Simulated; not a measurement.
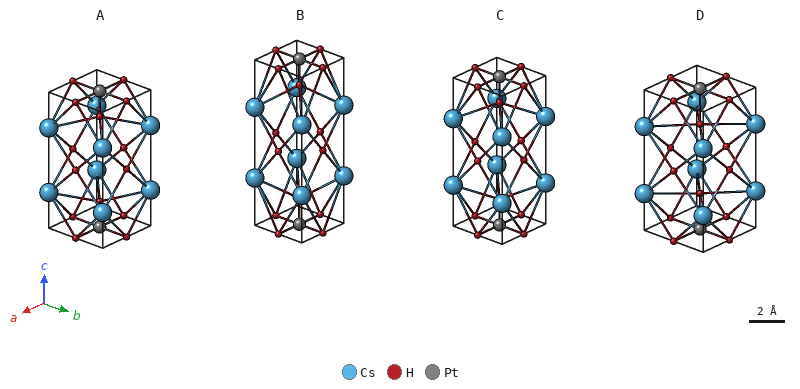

4 geometries from one relaxation of solid Cs₂H₆Pt (built on the In2Ni6C-123 type type), in shuffled order. A ball-and-stick model of the cell of the calculation, seen from a free direction.

Level of theory: DFT, PBEsol, plane waves, PAW. Settings: plane-wave cutoff 420 eV; k-point mesh 6 × 6 × 4; occupations fermi dirac; smearing width 0.03 eV; no spin polarisation; cell and atoms relaxed; force threshold 0.01 eV/Å; at most 120 steps.

Question: Order the frames from highest to lowest energy.

Answer: D, A, C, B. They are steps 0, 3, 5, 12, at +4.895 eV per cell of the calculation, +1.322 eV per cell of the calculation, +0.290 eV per cell of the calculation relative to the last. After 10 accepted moves (12 points after the start) the energy has fallen by 4.895 eV per cell of the calculation. The largest force component goes from 2.4 to 0.0026 eV/Å. The pressure goes from −8.08 to 0.01 GPa. The SCF was repeated twice at an unchanged geometry on a basis and grid sized afresh for the cell, which shifted the energy by 5.9 meV per cell of the calculation at most. The largest moves relative to the cell, 1.00 Å, are those of H atoms. By element the largest moves are H 1.00 Å, Cs 0.26 Å. Pt stays in place. The volume changes by −24.9 %, with a = b 4.519 → 3.608 Å (−20.2 %), c 8.841 → 10.418 Å (+17.8 %). Among the contacts that change: H–Pt 2.239 → 1.639 Å, H–Pt 2.260 → 1.804 Å, Cs–H 3.196 → 2.882 Å, Cs–H 3.231 → 3.484 Å. Among the angles between lasting bonds that change: Cs–H–Cs 177.5° → 124.5°, Cs–H–Cs 86.1° → 102.0°, Cs–H–Cs 93.9° → 78.0°. The space group stays P4/mmm (No. 123).

Run time: a run of the PBEsol relaxation behind this (9 atoms in its input) took 25 s (wall time) on 4 threads of Arm Neoverse V2, with a peak memory of 0.57 GiB. Launch command: `dft run input.yaml --threads 4 --pin off --max-ram 4608MiB --backend cpu --events-out ev --progress --plain --runs-dir out`. The host was shared, so the time is rough. The program was a development build.
